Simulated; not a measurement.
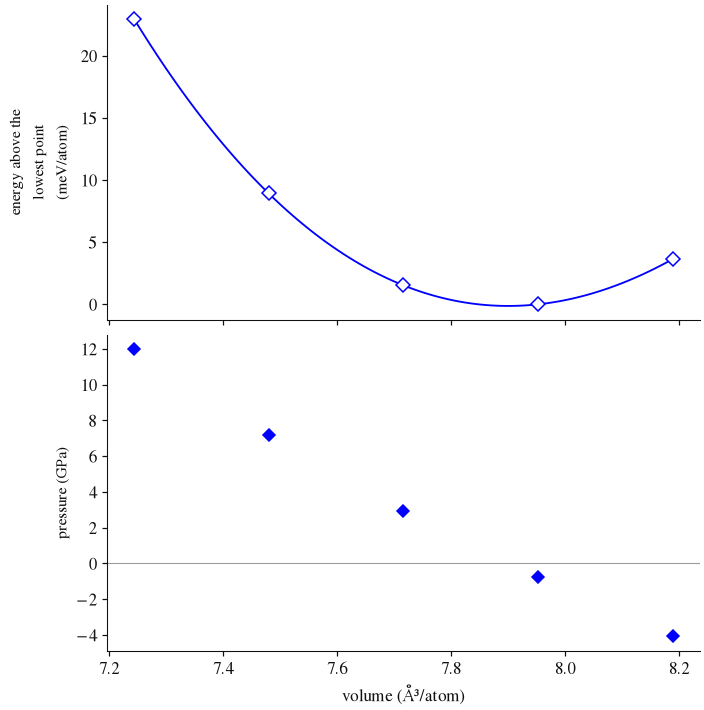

Plotted: energy above the lowest point and pressure against volume for Be, space group Fm-3m (No. 225) (one of a set of cubic test structures, which need not be the stable phase).

Method: equation of state of a cubic crystal from periodic Kohn-Sham density functional theory without spin, third-order Birch-Murnaghan fit to the free energies; pressure of the converged LAPW basis (development build). Level: r2SCAN.

- structure type: fcc
- atoms in cell: 1
- space group number: 225
- lattice centring: face-centred primitive
- k mesh: 18×18×18
- occupation method: Fermi–Dirac
- occupation width: 0.1 eV
- datasets: all-electron LAPW
- density tolerance: 1e−09 eV
- bands: 6
- nucleus: point
- search for lower states: default

What equilibrium volume and bulk modulus follow from the curve?

Answer. A third-order Birch–Murnaghan fit gives V0 = 7.90 Å³/atom, B0 = 120 GPa and B′ = 3.2.

How does the pressure vary with volume?

Answer. It falls from 12.0 GPa at volume 7.2441 Å³/atom to −4.1 GPa at 8.1890 Å³/atom, and changes sign near 7.90 Å³/atom.

Limits of the calculation: cubic model structure, not the ambient form; modest k-mesh, values are not fully converged in k.

The computed values:

```json
{"volume (Å³/atom)": "7.2441", "energy above the lowest point (meV/atom)": "23.0", "pressure (GPa)": "12.0"}
{"volume (Å³/atom)": "7.4803", "energy above the lowest point (meV/atom)": "8.9", "pressure (GPa)": "7.2"}
{"volume (Å³/atom)": "7.7165", "energy above the lowest point (meV/atom)": "1.5", "pressure (GPa)": "3.0"}
{"volume (Å³/atom)": "7.9528", "energy above the lowest point (meV/atom)": "0.0", "pressure (GPa)": "-0.8"}
{"volume (Å³/atom)": "8.1890", "energy above the lowest point (meV/atom)": "3.6", "pressure (GPa)": "-4.1"}
```
